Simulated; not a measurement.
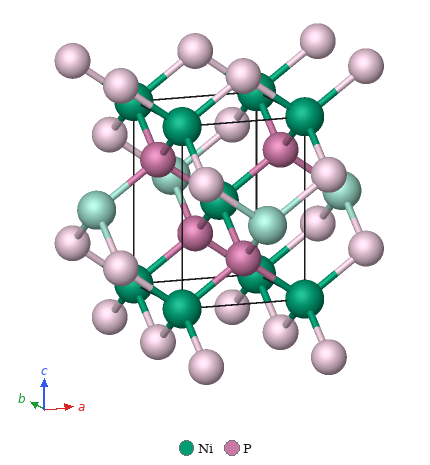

The figure gives a ball-and-stick picture of the atoms, viewed slightly off an axis. Lines trace the edges of the simulation cell. Periodic images bonded to atoms of the box are shown as well, in fainter colours.

```yaml
crystal:
  lattice:
    - [2.59233, 2.59233, 0.00000]
    - [-2.59233, 2.59233, 0.00000]
    - [0.00000, 0.00000, 5.18465]
  atoms:
    - { symbol: Ni, position: [0.00000, 0.00000, 0.00000] }
    - { symbol: Ni, position: [0.50000, 0.50000, 0.50000] }
    - { symbol: P, position: [0.50000, 0.00000, 0.25000] }
    - { symbol: P, position: [0.00000, 0.50000, 0.75000] }
```

Computational set-up: DFT, PAW plane waves, PBE+U, a basis cut at 420 eV, Brillouin-zone sampling on a 7×7×5 mesh, Fermi-Dirac smearing of 0.1 eV, U_eff = 4.39 eV on Ni d, collinear spins.

> What are the atomic charges by Bader's partition?

Ni +0.08 e; P -0.08 e. Little charge moves, as in a metallic or covalent solid.

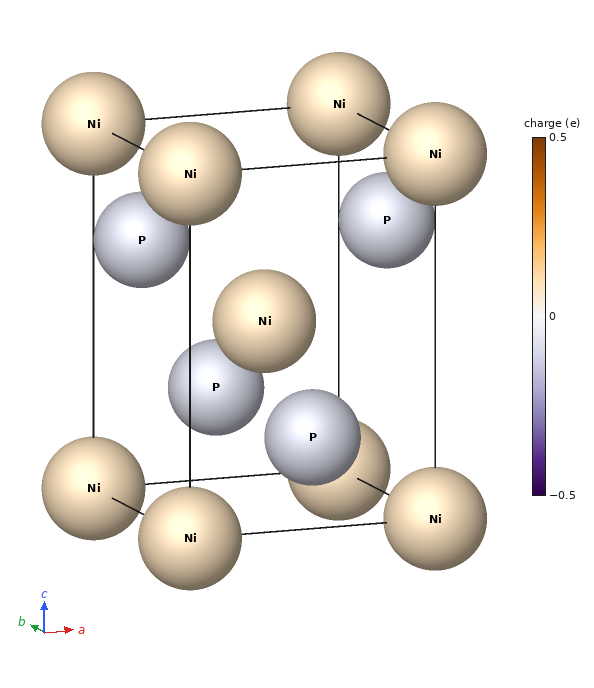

The atoms coloured by those charges.

About the cell: it is a generated cell, made by putting these elements into a known structure type (the compound may or may not exist in this form), and it is unrelaxed. It was the input of a calculation with the program.

At this level of theory the cell isn't at rest (stretched, at -9 GPa), so its distances can differ from those at equilibrium, the more so the softer the solid.

Cost: the run behind this (4 atoms in its input) needed 4.1 min (wall time) on one thread (processor not recorded). The program was a development build.
